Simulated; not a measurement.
```cif
data_structure
_symmetry_space_group_name_H-M 'P 1'
_symmetry_Int_Tables_number 1
_cell_length_a 6.2705
_cell_length_b 6.2705
_cell_length_c 10.6136
_cell_angle_alpha 90.000
_cell_angle_beta 90.000
_cell_angle_gamma 90.000
_cell_volume 417.32
loop_
_atom_site_label
_atom_site_type_symbol
_atom_site_fract_x
_atom_site_fract_y
_atom_site_fract_z
_atom_site_occupancy
Eu1 Eu 0.50000 0.50000 0.00000 1
Eu2 Eu 0.50000 0.00000 0.50000 1
Eu3 Eu 0.00000 0.00000 0.00000 1
Eu4 Eu 0.00000 0.50000 0.50000 1
Ga1 Ga 0.25000 0.25000 0.25000 1
Ga2 Ga 0.25000 0.75000 0.75000 1
Ga3 Ga 0.75000 0.75000 0.25000 1
Ga4 Ga 0.75000 0.25000 0.75000 1
Ga5 Ga 0.25000 0.75000 0.25000 1
Ga6 Ga 0.25000 0.25000 0.75000 1
Ga7 Ga 0.75000 0.25000 0.25000 1
Ga8 Ga 0.75000 0.75000 0.75000 1
Ga9 Ga 0.00000 0.50000 0.11713 1
Ga10 Ga 0.00000 0.00000 0.61713 1
Ga11 Ga 0.50000 0.00000 0.11713 1
Ga12 Ga 0.50000 0.50000 0.61713 1
Ga13 Ga 0.00000 0.50000 0.88287 1
Ga14 Ga 0.00000 0.00000 0.38287 1
Ga15 Ga 0.50000 0.00000 0.88287 1
Ga16 Ga 0.50000 0.50000 0.38287 1
```

Space group I4/mmm; a generated structure, not necessarily the stable one; built by placing these elements on a known structure type; no Hubbard U on the f states and no spin–orbit coupling; spin-polarised.

The calculation used an electronic-structure code, DFT PBE, scalar-relativistic, plane waves, PAW.

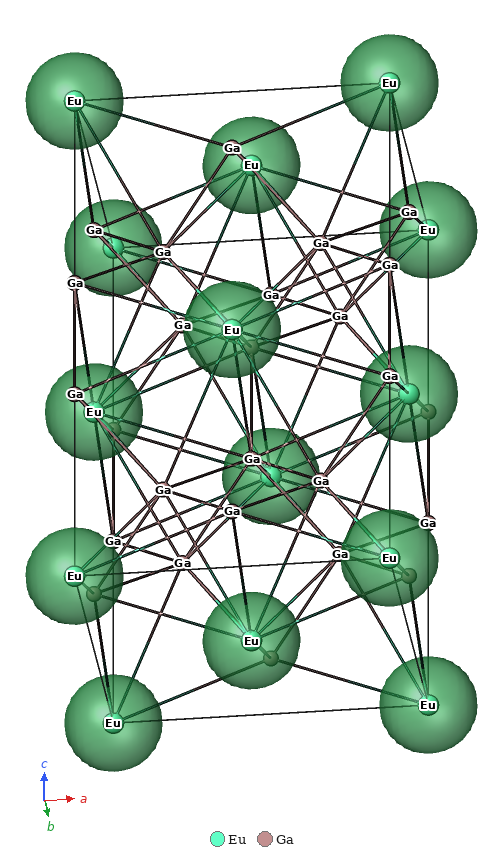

EuGa$_{4}$. Isosurface of the spin density at +0.15 e/Å³ (green), seen at an oblique angle. Sticks mark near contacts.

### Which atoms carry the moments, and with what signs?

The largest spin moments sit on Eu: +6.8 μB (×4) in one cell of 20 atoms: parallel moments (a ferromagnetic arrangement) in this solution. The cell of the calculation (20 atoms) carries 27.4 μB of net spin moment.

The PBE single point behind this (20 atoms in its input) needed 12 s on 8 threads of Arm Neoverse V2, with a peak memory of 2 GiB. Launch command: `dft run input.yaml --threads 8 --pin off --max-ram 14336MiB --backend cpu --events-out ev --progress --plain --runs-dir out`. The host was shared with other jobs. The program was a development build.
